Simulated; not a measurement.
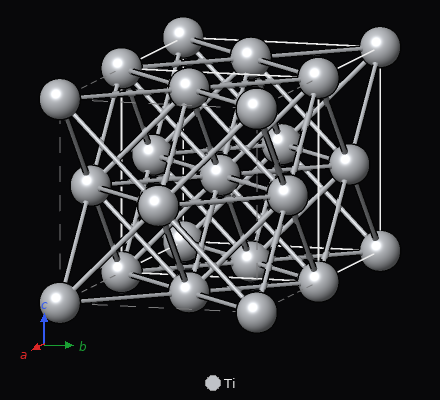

Ti (Fm-3m, No. 225): coordinates from a relaxation with the program, DFT, LDA (PW92), plane waves (420 eV) with PAW, scalar-relativistic; the starting structure was generated, so it need not be a known form of this composition.

```cif
data_structure
_symmetry_space_group_name_H-M 'P 1'
_symmetry_Int_Tables_number 1
_cell_length_a 4.0049
_cell_length_b 4.0049
_cell_length_c 4.0049
_cell_angle_alpha 90.000
_cell_angle_beta 90.000
_cell_angle_gamma 90.000
_cell_volume 64.23
loop_
_atom_site_label
_atom_site_type_symbol
_atom_site_fract_x
_atom_site_fract_y
_atom_site_fract_z
_atom_site_occupancy
Ti1 Ti 0.00000 0.00000 0.00000 1
Ti2 Ti 0.00000 0.50000 0.50000 1
Ti3 Ti 0.50000 0.00000 0.50000 1
Ti4 Ti 0.50000 0.50000 0.00000 1
```

Q: What will a Z-contrast image along [221] show? Simulated incoherent Z contrast: every atom adds Z^1.6 spread by a probe of 0.57 Å full width; channelling and multiple scattering are left out. The probe carries 25 % of its weight in a tail 2.5 times as wide. The speckle of an amorphous layer was added.

A: The columns repeat on a centred rectangular net of 0.94 × 2.83 Å (plane group c2mm). All columns are alike (Ti). The shortest distance between visible columns is 0.94 Å in projection. Along the beam the structure repeats every 12.01 Å (by the cell; the image doesn't show it).

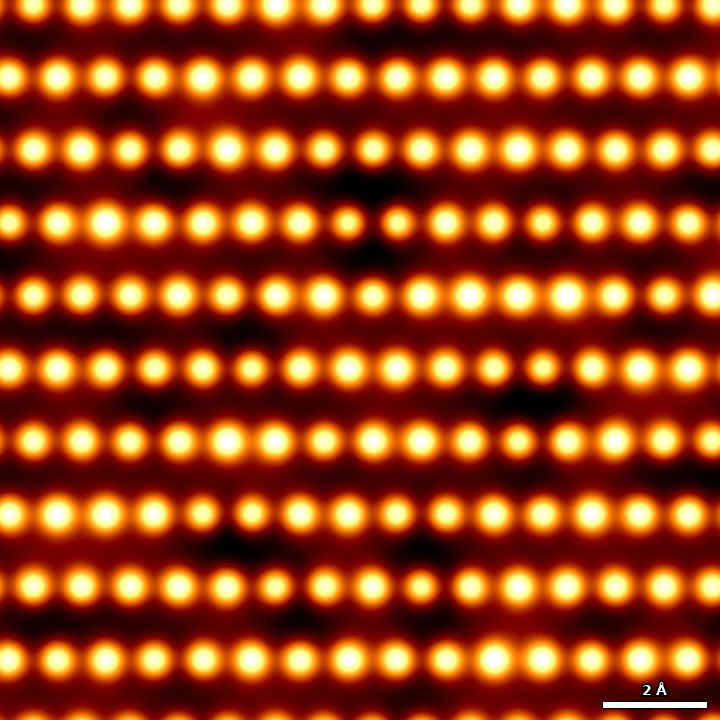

The simulated image.

The run behind this took 3.8 s on 2 threads of Arm Neoverse V1. The host was shared, so the time is rough. The program was a development build.
